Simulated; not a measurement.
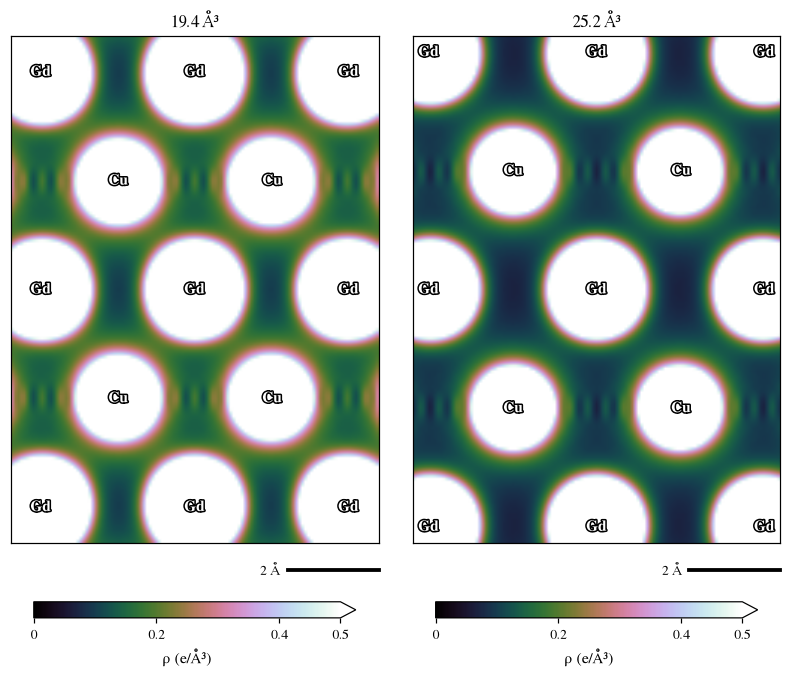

GdCu. The valence charge density (pseudo) of cells scaled evenly to different volumes (given per atom above each panel), on the (011̄) plane of each (indices in the axes of the cell below), at one length scale and on one colour scale.

A generated structure, not necessarily the stable one; built by placing these elements on a known structure type; spin-polarised.

These are results of DFT PBE, scalar-relativistic, plane waves, PAW, not measurements.

The largest cell:

```yaml
crystal:
  lattice:
    - [3.69183, 0.00000, 0.00000]
    - [0.00000, 3.69183, 0.00000]
    - [0.00000, 0.00000, 3.69183]
  atoms:
    - { symbol: Gd, position: [0.00000, 0.00000, 0.00000] }
    - { symbol: Cu, position: [0.50000, 0.50000, 0.50000] }
```

| volume (Å³/atom) | Gd–Cu contact in the plane (Å) | ρ at its midpoint (e/Å³) | pressure (GPa) | largest moment (μB) | 
| --- | --- | --- | --- | --- |
| 19.38 | 2.931 | 0.200 | 8.9 | 6.98 | 
| 22.85 | 3.096 | ? | ? | ? | 
| 25.16 | 3.197 | 0.132 | −6.9 | 6.97 | 

### What values belong in the row with question marks?

Over the known rows ln ρ falls by 1.56 per Å of Gd–Cu distance (the line through the two), which gives 0.155 e/Å³ at 3.096 Å; the calculation gives 0.154 e/Å³. For the pressure, a straight line in volume between the neighbouring rows gives −0.6 GPa; the calculation gives −3.0, lower because pressure rises ever faster on compression. For the largest moment, a straight line in volume between the neighbouring rows gives 6.97 μB; the calculation gives 6.97.

Run times: 3 timed runs behind this (PBE single point; inputs of 2 atoms) took 11 to 17 s of wall time each, on 4 threads of Intel Xeon at 2.7 GHz. Launch command: `dft run input.yaml --threads 4 --pin off --max-ram 10240MiB --backend cpu --events-out ev --progress --plain --runs-dir out`. The hosts were shared with other jobs. The program was a development build.
